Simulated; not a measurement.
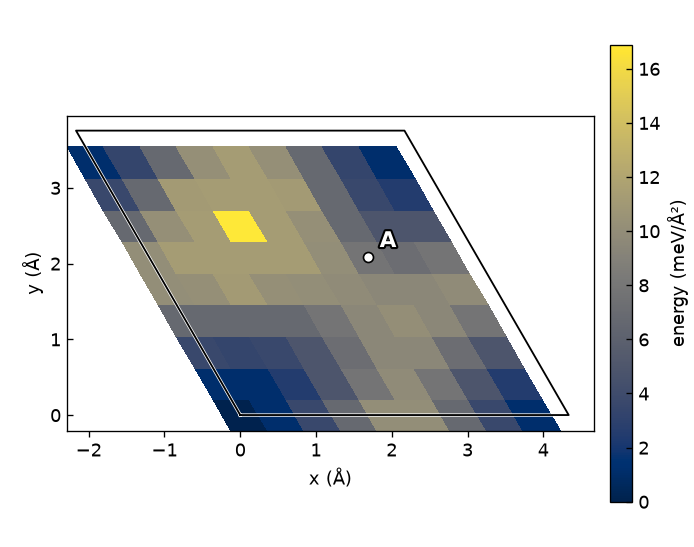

A bilayer of two InAs sheets of the honeycomb type, the upper one turned by 180 degrees about the normal (4 atoms in the cell). The upper layer of a bilayer is slid over the lower one; relaxed at each slide: the heights of all atoms; the origin of the map has As4 above In1. Places are given modulo a cell vector. The map is drawn in real space over the plane of the slide. The scan uses a 9 × 9 grid; 19 points were computed and 62 follow by symmetry. All energies are given in meV/Å² relative to the lowest grid point. The relaxed layer distance jumps between some neighbouring points. Computed with DFT PBE+D3(BJ), scalar-relativistic, plane waves, PAW. Settings: cutoff 420 eV, k-mesh 6×6×1, gaussian smearing 0.05 eV, no spin polarisation.

In the figure: one coloured cell a grid point, the outline of one cell of the plane, the point A.

Which way does the force act at A, and how strong is it?

A, at (6/9, 5/9) of the cell vectors, is not a stationary point. The computed force is 0.1 eV/Å in the plane, pointing up and right in the picture (components 0.05 and 0.09 eV/Å, for the cell of 16.28 Å², or 6.4 meV/Å² for each Å).

PAW datasets: the set soft_1.

Time and hardware: the run behind this (4 atoms in its input) needed 50 min of wall time on one thread of Arm Neoverse N1. The command was `dft run input.yaml --threads 1 --pin off --max-ram 3072MiB --backend cpu --events-out ev --progress --plain --runs-dir out`. The host was shared, and the program was a development build.
